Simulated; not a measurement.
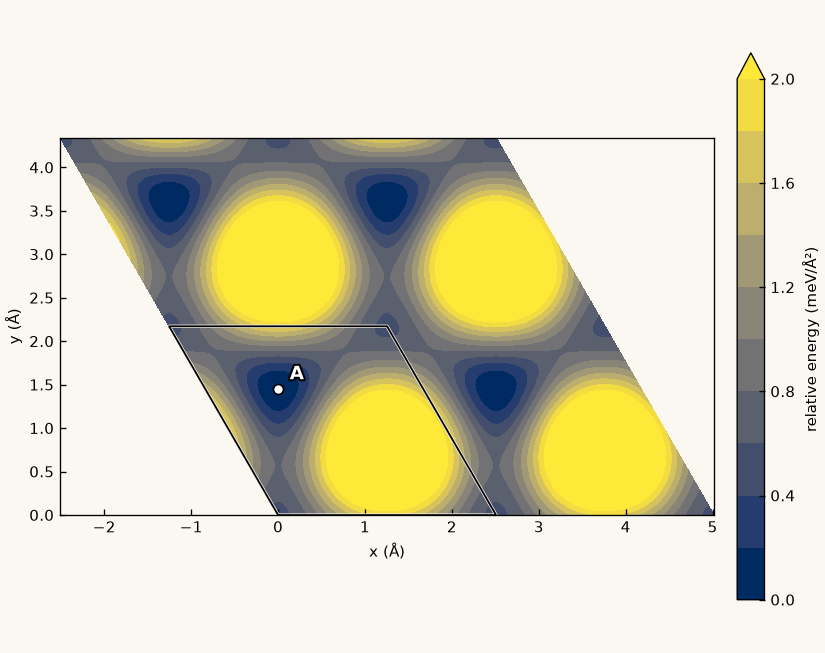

A bilayer of two BN sheets of the honeycomb type, the upper one turned by 180 degrees about the normal (4 atoms in the cell). 
- The upper layer of a bilayer is slid over the lower one; relaxed at each slide: the heights of all atoms; the origin of the map has B3 above B1.
- Places are given modulo a cell vector. The map is drawn in real space over the plane of the slide.
- The grid has 6 × 6 points; 10 points were computed and 26 follow by symmetry.
- Energies are in meV/Å², from the lowest grid point.
- These are results of an electronic-structure code, DFT PBE+D3(BJ), scalar-relativistic, plane waves, PAW, not measurements. Settings: cutoff 420 eV, k-mesh 12×12×1, gaussian smearing 0.05 eV, no spin polarisation.

In the figure: filled contours, the outline of one cell of the 2 × 2 shown, one colour for all values above the top of the scale, the point A. Between grid points the surface is interpolated.

**Find the lowest pass out of the well at A.**

The easiest path leads from the well at (2/6, 4/6) of the cell vectors to the well at (0/6, 0/6) of the cell vectors, about 0.55 meV/Å² higher. Its highest point lies about 0.79 meV/Å² above the bottom of the first well on the interpolated surface, at about (0.13, 0.87) of the cell vectors. Seen from the upper well the barrier is about 0.24 meV/Å². This is the barrier on the constrained surface; relaxing the other coordinates would change it.

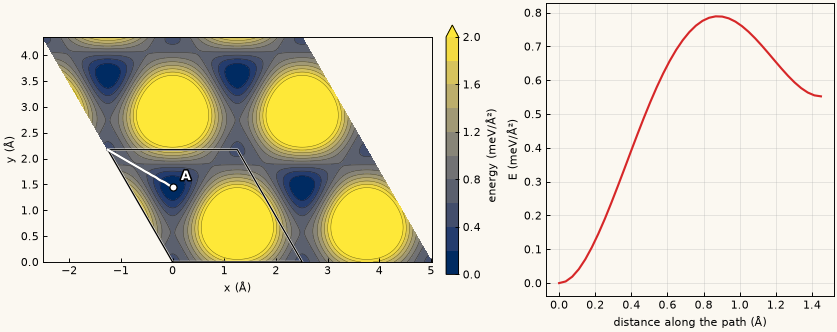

In the figure: filled contours, a line along the lowest path, the outline of one cell of the 2 × 2 shown, one colour for all values above the top of the scale, the energy along the path at the right. Between grid points the surface is interpolated.

PAW datasets: the set soft_1.

Time and hardware: a run of the calculation behind this (4 atoms in its input) took 5.1 min (wall time) on one thread of Arm Neoverse V1. Launch command: `dft run input.yaml --threads 1 --pin off --max-ram 3072MiB --backend cpu --events-out ev --progress --plain --runs-dir out`. The host was shared, so the time is rough. The program was a development build.
